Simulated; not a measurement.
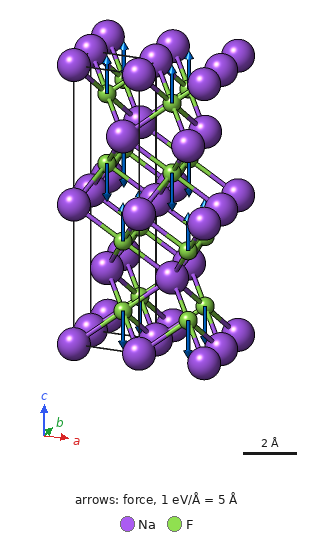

Starting geometry of a crystal of NaF (a generated structure, set up in P6_3/mmc) with the computed forces as blue arrows. Style: ball-and-stick. Shown: the cell of the calculation, repeated 2 × 2 × 1 with one cell outlined, slightly off an axis.

Case: stacking ABAC.

All numbers below come from DFT PBE, scalar-relativistic, plane waves, PAW. (plane-wave cutoff 420 eV; k-point mesh 9 × 9 × 3; occupations gaussian; smearing width 0.02 eV; no spin polarisation; cell and atoms relaxed; force threshold 0.01 eV/Å; at most 45 steps)

> What follows when this structure is relaxed?

It isn't relaxed: the largest force vector, on F atoms, is 0.30 eV/Å. The atoms end up moving mostly along the starting forces (cosine between the two patterns 1.00). The largest moves relative to the cell, 0.031 Å, are those of F atoms. Na stays in place. The drawn cell changes as follows: a = b 3.323 → 3.284 Å (−1.2 %), c 10.853 → 11.216 Å (+3.3 %); the volume changes by +0.9 %. Some distances before and after: Na–Na 3.323 → 3.284 Å, F–Na 2.350 → 2.377 Å, F–Na 2.350 → 2.339 Å. Bond angles that change, for instance: F–Na–F 70.5° → 74.2°, Na–F–Na 90.0° → 87.4°, F–Na–F 90.0° → 87.4°. The space group stays P6_3/mmc (No. 194). Over 5 accepted moves (8 points after the start) the energy falls by 58.0 meV per cell of the calculation. Largest force component: 0.3 eV/Å at the start, 0.00029 eV/Å at the end. Pressure: 0.61 GPa at the start and 0.00 GPa at the end. The SCF was repeated 3 times at an unchanged geometry on a basis and grid sized afresh for the cell, which shifted the energy by 5.5 meV per cell of the calculation at most.

Time and hardware: the PBE cell relaxation behind this (8 atoms in its input) took 37 s of wall time on one thread of Arm Neoverse V2, with a peak memory of 0.39 GiB. Launch command: `dft run input.yaml --threads 1 --pin off --max-ram 2560MiB --backend cpu --events-out ev --progress --plain --runs-dir out`. The host was shared, so the time is rough. The program was a development build.
